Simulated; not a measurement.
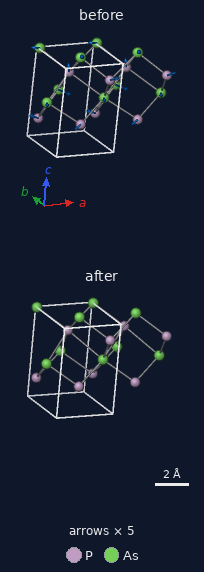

The structure of a crystal of AsP (built on the rock salt_225 type) (coarse preliminary run) before (top) and after (bottom) a relaxation, at one scale. The blue arrows give the displacements (the part carried along by the change of the cell is left out), 5 times their true length.

A ball-and-stick model of the cell of the calculation, repeated 2 × 1 × 1 with one cell outlined, seen slightly off an axis.

Computed with DFT PBE, scalar-relativistic, plane waves, PAW. Settings: plane-wave cutoff 420 eV; k-point mesh 6 × 4 × 4; occupations gaussian; smearing width 0.1 eV; no spin polarisation; cell and atoms relaxed; force threshold 0.015 eV/Å; at most 120 steps.

What changed between the two?

Answer. The run was cut off at its time limit before the relaxation converged, so the last structure is only a point on the way. The energy falls by 116 meV per atom in 1 geometry step. The largest force component goes from 1.5 to 0.66 eV/Å. Pressure: 4.47 GPa at the start and 2.47 GPa at the end. The largest move relative to the cell is that of an As atom, 0.20 Å roughly along [3 0 −1]. Largest moves by element: As 0.20 Å, P 0.19 Å. The volume changes by +1.6 %, with a 3.693 → 3.657 Å (−1.0 %), b 6.277 → 6.359 Å (+1.3 %), c 6.426 → 6.496 Å (+1.1 %), α 108.5° → 108.2°, β 88.7° → 90.4°, γ 90.6° → 89.7°. Some distances before and after: As–P 2.717 → 2.446 Å, As–P 2.481 → 2.650 Å, As–P 2.735 → 2.572 Å, As–P 2.709 → 2.858 Å. Among the angles between lasting bonds that change: P–As–P 101.3° → 91.1°, As–P–As 97.8° → 89.1°, As–P–As 176.0° → 168.1°. The space group stays P1 (No. 1).

Limits of the set-up: without a dispersion correction the spacing of layers or molecules that only dispersion holds together is unreliable.

The PBE cell relaxation behind this (8 atoms in its input) was stopped at its time limit after 2.7 min of wall time on one thread of Arm Neoverse N1, with a peak memory of 0.51 GiB. Launch command: `dft run input.yaml --threads 1 --pin off --max-ram 2560MiB --backend cpu --events-out ev --progress --plain --runs-dir out`. The host was shared, so the time is rough. The program was a development build.
